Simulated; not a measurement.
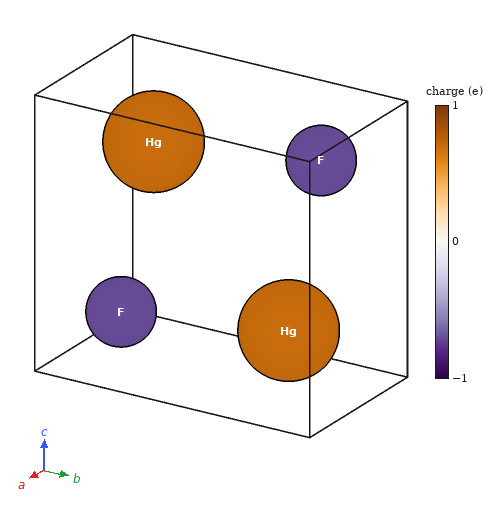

The crystal in a spheres-only representation, seen slightly off an axis. The simulation cell is drawn as a box. The atoms of this HgF cell are coloured by their Bader charge.

Setup: DFT, PAW plane waves, PBE; a kinetic-energy cutoff of 420 eV, Brillouin-zone sampling on a 10×10×8 mesh, Fermi-Dirac smearing of 0.1 eV, no spin polarisation.

> Which atoms are positive and which negative?

Most positive: Hg; most negative: F. Charges: about Hg +0.7 e; F -0.7 e.

Note that this is a generated cell, made by putting these elements into a known structure type (the compound may or may not exist in this form), and that it hasn't been relaxed. The program was used for an electronic-structure calculation on it.

At this level of theory the cell isn't at rest (force components up to 0.8 eV/Å), so its distances can differ from those at equilibrium, the more so the softer the solid.

Cost: the run behind this (4 atoms in its input) took 46 s on one thread (processor not recorded). The program was a development build.
